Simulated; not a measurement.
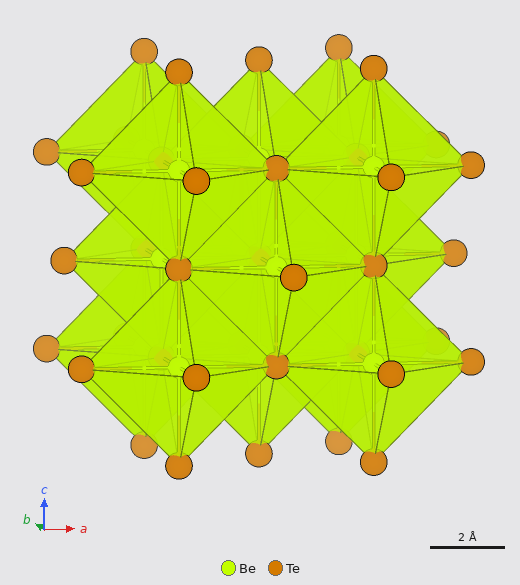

This is crystalline BeTe (a generated structure, set up in Fm-3m). A polyhedral model of the conventional cell (4 times the calculation's cell), seen slightly off an axis. Lengths and directions refer to the drawn axes.

All numbers below come from DFT, PBE, all-electron PAW with datasets made for the crystal, scalar-relativistic. Set-up: plane-wave cutoff 160 eV; k-point mesh 13 × 13 × 13; occupations fermi dirac; smearing width 0.05 eV; no spin polarisation.

The variant: All lengths are scaled by +1.3 % (volume +4.0 %), the atoms keeping their fractional coordinates. No relaxation follows.

**What is the effect?**

Near-neighbour distances before and after: Be–Te 2.680 → 2.715 Å. The space group stays Fm-3m (No. 225). It costs 6.0 meV per atom. The pressure goes from 0.0 to −2.4 GPa. All forces vanish by symmetry.

Of two timed runs behind this (inputs of 2 atoms), the shorter took 2.1 s of wall time and the longer 3.4 s, on one thread (processor not recorded). The program was a development build.
